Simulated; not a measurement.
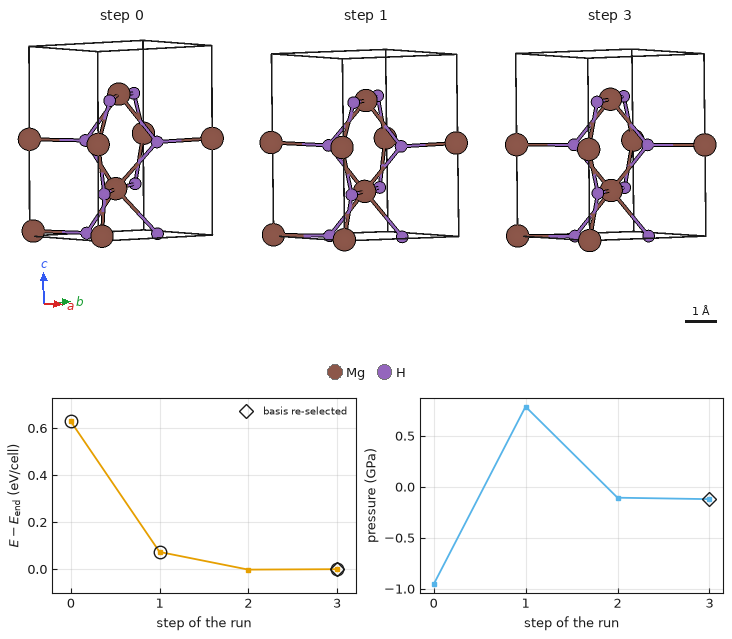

Frames of a relaxation of a crystal of MgH2 (a generated structure, set up in P1) (coarse preliminary run), marked on the history of the run. A ball-and-stick model of the cell of the calculation, seen from a free direction.

Method: DFT PBE, scalar-relativistic, plane waves, PAW. Settings: plane-wave cutoff 420 eV; k-point mesh 4 × 4 × 2; occupations gaussian; smearing width 0.1 eV; no spin polarisation; cell and atoms relaxed; force threshold 0.025 eV/Å; at most 60 steps.

Describe the path.

The largest move relative to the cell is that of a Mg atom, 0.22 Å along +b. By element the largest moves are Mg 0.22 Å, H 0.16 Å. Cell: a unchanged at 4.520 Å, b 4.517 → 4.520 Å (+0.1 %), c 6.265 → 6.032 Å (−3.7 %), α 88.8° → 90.0°, β 90.4° → 90.0°, γ 93.3° → 90.1°. Volume −3.5 %. Among the contacts that change: H–Mg 2.246 → 1.961 Å, H–Mg 2.209 → 1.960 Å, H–Mg 2.174 → 1.947 Å, H–Mg 2.137 → 1.947 Å. Bond angles that change, for instance: H–Mg–H 165.6° → 179.8°, H–Mg–H 167.9° → 179.9°, Mg–H–Mg 112.0° → 100.8°. Within 0.06 Å the space group is P1 at the start and P4_2/mnm at the end; at a tighter tolerance it can be lower. The energy falls by 0.629 eV per cell of the calculation in 2 accepted moves (3 points after the start). The largest force component goes from 1.1 to 0.0092 eV/Å. The pressure goes from −0.96 to −0.12 GPa. At 1 point the geometry stayed and the basis and grid were re-selected for the new cell (energy shift of 1.9 meV per cell of the calculation at most each time). Energy changes below include the shifts from bases selected anew. From step 0 to 1: an H atom moves most (0.19 Å), volume −5.0 %, energy −0.555 eV per cell of the calculation. From step 1 to 3: a Mg atom moves most (0.10 Å), volume +1.6 %, energy −73.3 meV per cell of the calculation.

Time and hardware: the PBE cell relaxation behind this (12 atoms in its input) took 23 s of wall time on one thread of Intel Xeon at 2.7 GHz, with a peak memory of 0.38 GiB. The command was `dft run input.yaml --threads 1 --pin off --max-ram 2560MiB --backend cpu --events-out ev --progress --plain --runs-dir out`. The host was shared with other jobs. The program was a development build.
